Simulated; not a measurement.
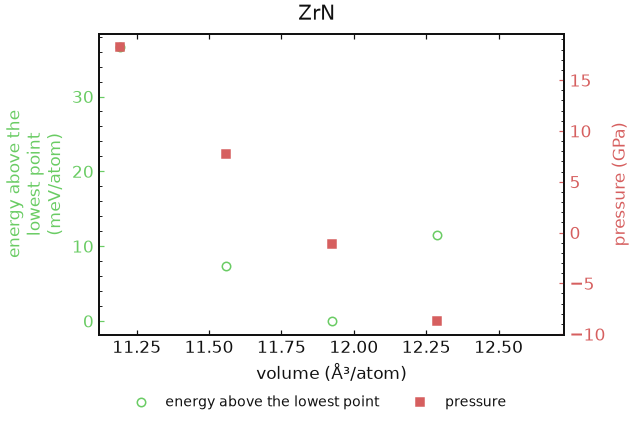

Plotted: energy above the lowest point and pressure against volume for ZrN, space group Fm-3m (No. 225) (one of a set of cubic test structures, which need not be the stable phase).

Calculation (development build): equation of state of a cubic crystal from periodic Kohn-Sham density functional theory without spin, third-order Birch-Murnaghan fit to the free energies; pressure corrected for the finite basis. Level: HSE06.

- structure type: rock salt
- atoms in cell: 2
- space group number: 225
- lattice centring: face-centred primitive
- k mesh: 4×4×4
- occupation method: Fermi–Dirac
- occupation width: 0.1 eV
- wave cutoff: 700 eV
- datasets: hard PAW
- density tolerance: 1e-10 eV
- bands: 13
- density cutoff ratio: 4
- search for lower states: default
- exchange singularity: regularized

The point at volume 12.65 Å³/atom is left out of the plot. What does the calculation give there?

```csv
volume (Å³/atom),energy above the lowest point (meV/atom),pressure (GPa)
12.65,38.8,-15.1
```

Limits of the calculation: coarse k-mesh, values are not converged in k; pseudopotentials made with PBE, not this functional.
